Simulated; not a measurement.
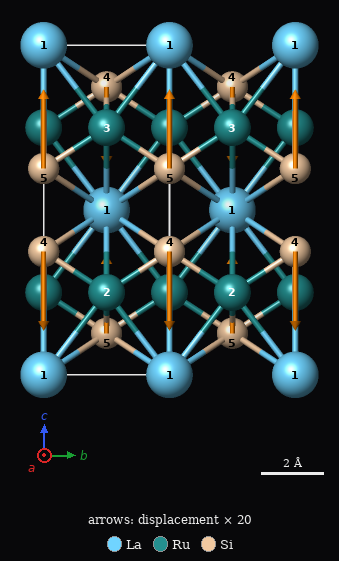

A relaxation of solid LaSi$_{2}$Ru$_{2}$ (built on the ThCr2Si2 type) (coarse preliminary run). The starting structure is drawn; orange arrows show the displacements (the part carried along by the change of the cell is left out), magnified 20 times.

Style: ball-and-stick. Shown: the conventional cell (2 times the calculation's cell), repeated 1 × 2 × 1 with one cell outlined, along the a axis. Lengths and directions refer to the drawn axes.

Theory: DFT PBE, scalar-relativistic, plane waves, PAW.

Input
```yaml
crystal:
  lattice:
    - [-2.044120876, 2.044120876, 5.3531680365]
    - [2.044120876, -2.044120876, 5.3531680365]
    - [2.044120876, 2.044120876, -5.3531680365]
  atoms:
    - { symbol: La, position: [0.0, 0.0, 0.0] }
    - { symbol: Ru, position: [0.75, 0.25, 0.5] }
    - { symbol: Ru, position: [0.25, 0.75, 0.5] }
    - { symbol: Si, position: [0.374, 0.374, 0.0] }
    - { symbol: Si, position: [0.626, 0.626, 0.0] }
basis:
  ecutwfc: 420
  ecutrho_ratio: 4
kpoints:
  mp_grid: { grid: [8, 8, 8] }
hamiltonian:
  xc: pbe
scf:
  occupations: { method: gaussian, width: 0.05 }
output:
  forces: true
  stress: true
  eigenvalues: true
relax:
  f_tol: 0.03
  max_steps: 60
  cell: { stress_tol: 0.3 }
```

Launched with:
```bash
dft run input.yaml --threads 4 --pin off --max-ram 8192MiB --backend cpu --events-out ev --progress --plain --runs-dir out
```

**Which element moves most?**

Silicon: up to 0.13 Å, against 0.00 Å for lanthanum.

**Describe the change and its energy.**

Over 4 accepted moves (5 points after the start) the energy falls by 0.405 eV per cell of the calculation. Largest force component: 1.2 eV/Å at the start, 0.015 eV/Å at the end. Pressure: −1.17 GPa at the start and 0.01 GPa at the end. The SCF was repeated once at an unchanged geometry on a basis and grid sized afresh for the cell, which shifted the energy by 0.5 meV per cell of the calculation at most. The largest moves relative to the cell, 0.13 Å, are those of Si4 and Si5. Si5 goes along +c. La and Ru stay in place. Cell: a = b 4.088 → 4.240 Å (+3.7 %), c 10.706 → 9.987 Å (−6.7 %). Volume +0.3 %. Some distances before and after: La1–Si4 4.004 → 3.606 Å, La1–Si4 (another image) 3.190 → 3.304 Å, Ru2–Ru3 2.891 → 2.998 Å, La1–Ru2 3.368 → 3.276 Å. The space group stays I4/mmm (No. 139). The run took 37 s on 4 threads of Arm Neoverse N1 (shared host), peak memory 0.51 GiB.
